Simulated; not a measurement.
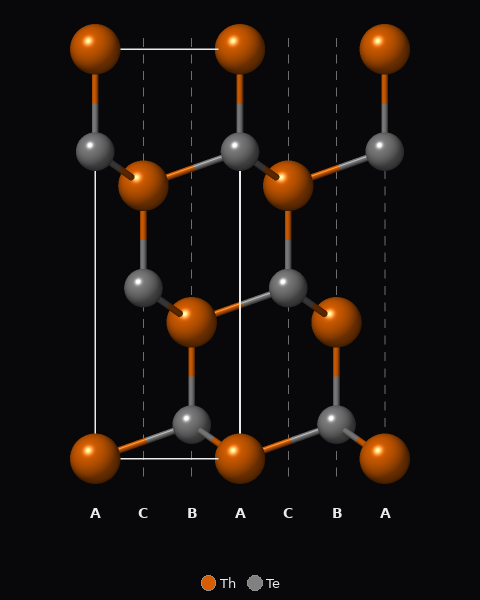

Projection along an edge of the hexagonal mesh, stacking direction [111] upwards. The dashed lines mark the three columns A (0, 0), B (1/3, 2/3) and C (2/3, 1/3). The box is the hexagonal cell of the face-centred cubic lattice. The sequence starts with the first layer at or above the cell's origin.

The compound is ThTe, taken as the input geometry of an electronic-structure calculation (not necessarily at equilibrium); the starting structure was generated, so it need not be a known form of this composition.

Question: Give the sequence of layers in one repeat, with element and column.

Answer: Th(A) – Te(B) – Th(B) – Te(C) – Th(C) – Te(A) (six layers in 12.26 Å).

Question: How are the Te layers alone stacked?

Answer: Te layers alone: BCA, the cubic close-packed type.

Question: Which positions between or in the Te layers do the other atoms fill?

Answer: Th: three tetrahedral sites in each hexagonal cell.

Question: What short polytype symbol fits?

Answer: Polytype symbol 3C, the symbol of a tetrahedral polytype (number of double layers in the repeat and lattice).

Cost: the PBE single point behind this (2 atoms in its input) took 11 s on 2 threads of Intel Xeon 6975P-C (Granite Rapids), with a peak memory of 0.51 GiB. Command: `dft run input.yaml --threads 2 --pin off --max-ram 3072MiB --backend cpu --events-out ev --progress --plain --runs-dir out`. The host was shared with other jobs. The program was a development build.
